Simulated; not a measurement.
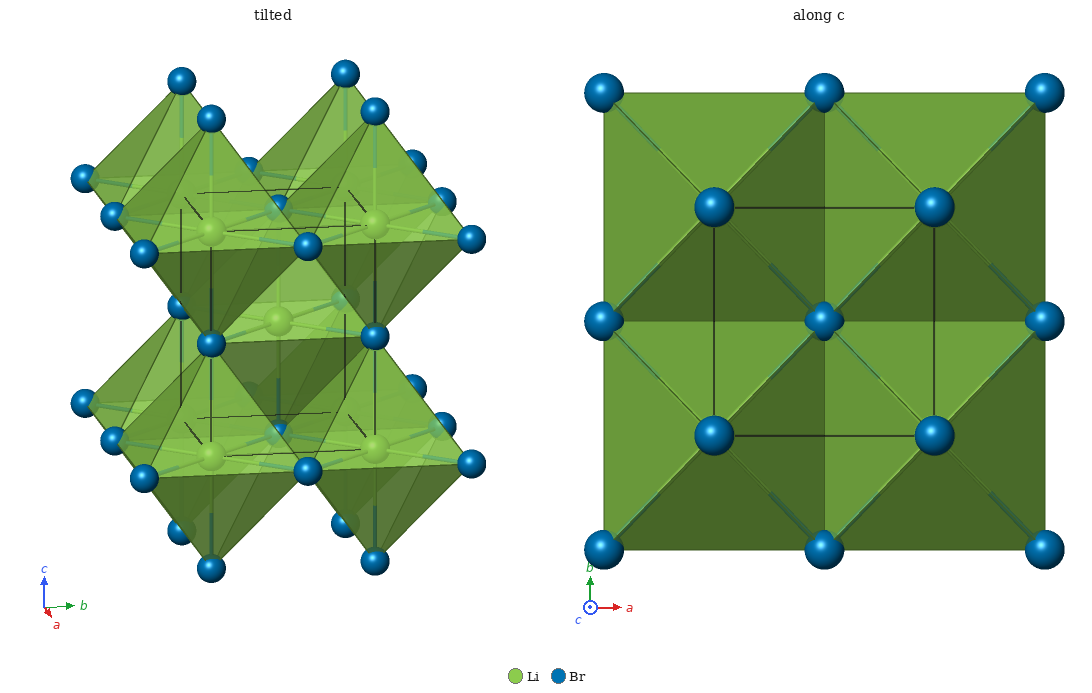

The figure gives a polyhedral picture of the atoms, viewed slightly off an axis and along the c axis. The frame is the conventional unit cell; atoms at its boundary are shown with their periodic copies. Some neighbours outside the box are added.

LiBr, space group Immm (No. 71), a = 3.804 Å, b = 3.944 Å, c = 5.479 Å, α = 90.00°, β = 90.00°, γ = 90.00°. It goes back to a structure type filled with these elements by a generator (whether the compound takes this form wasn't checked). The cell was then strained or its atoms displaced on purpose. The program was used for an electronic-structure calculation on it.

This one geometry was computed with an electronic-structure code (DFT, plane waves, PAW) at three levels of theory: HSE06, PBE and r2SCAN. It was relaxed with r2SCAN and then strained.

Q: How does the band gap change with the level of theory?

A: PBE: a gap of 4.87 eV, direct; r2SCAN: a gap of 5.75 eV, direct; HSE06: a gap of 6.08 eV, direct.

Q: Collect the results in a table.

A:
| level | cutoff (eV) | k-mesh of the run's cell | gap (eV) | pressure (GPa) |
| --- | --- | --- | --- | --- |
| HSE06 | 420 | 6×6×6 | 6.08 | -0.1 |
| PBE | 420 | 8×8×8 | 4.87 | 0.5 |
| r2SCAN | 500 | 8×8×8 | 5.75 | 0.0 |

Gaps are taken on the k-mesh, the band path or extra points of each run.

Wall time of the runs with 2 atoms in the input: PBE single point, 0.97 s; r2SCAN single point, 2 s; HSE06 single point, 27 s. They ran on 4 threads (processor not recorded). This isn't a like-for-like benchmark. The program was a development build.
